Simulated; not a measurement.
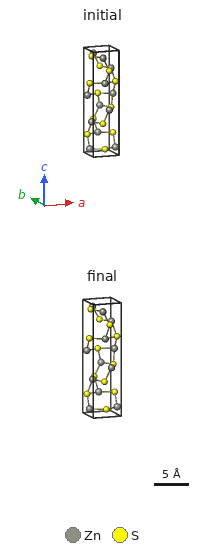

The structure of a crystal of ZnS (a generated structure, set up in P4_12_12) (coarse preliminary run) before (top) and after (bottom) a relaxation, at one scale.

Style: ball-and-stick. Shown: the cell of the calculation, slightly off an axis.

All numbers below come from an electronic-structure code, DFT PBE, scalar-relativistic, plane waves, PAW. Settings: plane-wave cutoff 420 eV; k-point mesh 4 × 4 × 1; occupations gaussian; smearing width 0.1 eV; no spin polarisation; cell and atoms relaxed; force threshold 0.04 eV/Å; at most 70 steps.

What changed between the two?

Answer. After 5 accepted moves (6 points after the start) the energy has fallen by 379 meV per atom. The largest force component goes from 2.7 to 0.005 eV/Å. Pressure: 28.98 GPa at the start and 0.11 GPa at the end. At 1 point the geometry stayed and the basis and grid were re-selected for the new cell (energy shift of 3.2 meV per atom at most each time). The largest moves relative to the cell, 0.18 Å, are those of Zn atoms. By element the largest moves are Zn 0.18 Å, S 0.13 Å. Cell: a = b 4.034 → 4.358 Å (+8.0 %), c 15.749 → 17.017 Å (+8.1 %). Volume +26.1 %. Near-neighbour distances that change, for instance: S–S 2.901 → 3.334 Å, S–Zn 2.067 → 2.376 Å, S–Zn 2.270 → 2.490 Å, S–Zn 2.252 → 2.371 Å. Bond angles that change, for instance: S–Zn–S 137.1° → 132.6°, Zn–S–Zn 83.8° → 80.2°, Zn–S–Zn 109.1° → 111.8°. The space group stays P4_12_12 (No. 92).

Cost: the PBE cell relaxation behind this (16 atoms in its input) took 1.8 min (wall time) on one thread of Intel Xeon at 2.7 GHz, with a peak memory of 0.59 GiB. Command: `dft run input.yaml --threads 1 --pin off --max-ram 2560MiB --backend cpu --events-out ev --progress --plain --runs-dir out`. The host was shared, so the time is rough. The program was a development build.
